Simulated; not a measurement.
System: SrHfO$_{3}$.

```xyz
5
Lattice="4.1181 0.0000 0.0000 0.0000 4.1181 0.0000 0.0000 0.0000 4.0769" Properties=species:S:1:pos:R:3 pbc="T T T"
Sr    0.0000    0.0000    0.0000
Hf    2.0590    2.0590    2.0384
O     2.0590    2.0590    0.0000
O     2.0590    0.0000    2.0384
O     0.0000    2.0590    2.0384
```

Space group P4/mmm; started from the cubic perovskite prototype, which need not be the ambient phase; changed on purpose from its base cell (uniaxial z strain -1.0%).

The calculation used DFT, HSE06, plane waves, PAW.

> Predict the valence pseudo-density and electron localisation function between the atoms.

Hf–O (2.06 Å): ρ is about 0.81 e/Å³ halfway; the ELF peaks at about 0.85 in the valence shell of O, 0.6 Å from its nucleus, and drops to about 0.15 between the two atoms; no localised pair shows between them.
Sr–O (2.90 Å): the density is about 0.11 e/Å³ at the midpoint; the ELF is about 0.05 at the midpoint (a closed-shell, largely ionic contact).

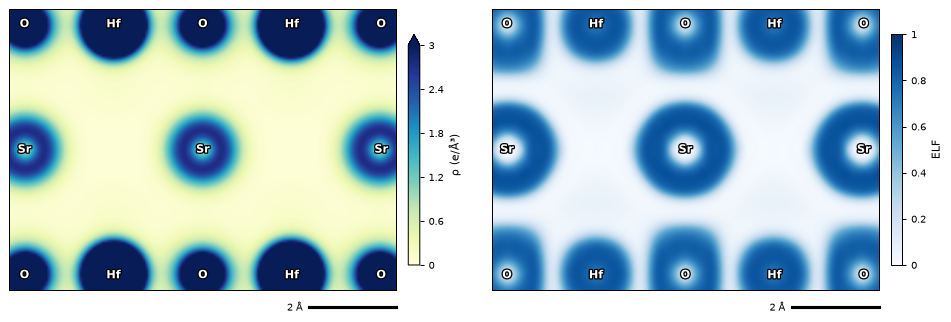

Computed valence pseudo-density and electron localisation function on the (101) plane of the conventional cell, in this order. 

Run time: the HSE06 single point behind this (5 atoms in its input) took 33 s of wall time on one NVIDIA H100 GPU, with 2 threads of AMD EPYC 7R13 (Zen 3). The host was shared, so the time is rough. The program was a development build.
